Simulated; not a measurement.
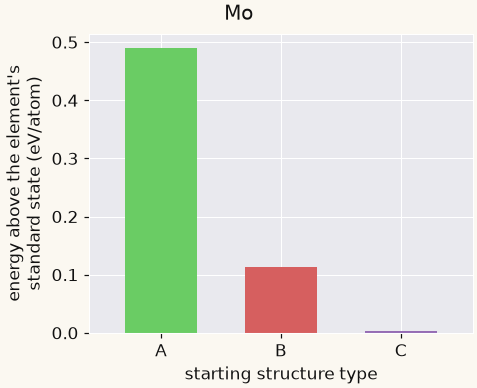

Plotted: energy above the element's standard state of each starting structure type for Mo. The labels are replaced by letters. In alphabetical order the cases are: beta-tungsten (A15); iodine type; samarium (9R).

Method: a formula put on the sites of a structure type, uncorrected energy per atom over the elements' standard states (H N O F Cl as gases), plane-wave PAW DFT, cell and atoms relaxed at 0 K and 0 GPa, spin start parallel or as listed, metals to 4 meV/atom. Level: r2SCAN, no spin polarisation.

- wave cutoff: 500 eV

The names give the starting types; a cell can relax into another structure.

**Which letter stands for which starting structure type?**

A: samarium (9R) (0.490 eV/atom); B: beta-tungsten (A15) (0.113 eV/atom); C: iodine type (0.003 eV/atom).

Time and hardware: 3 timed runs behind this (r2SCAN cell relaxation) needed 45 s to 3.5 min of wall time each, on 1 to 4 threads (processor not recorded). The program was a development build.
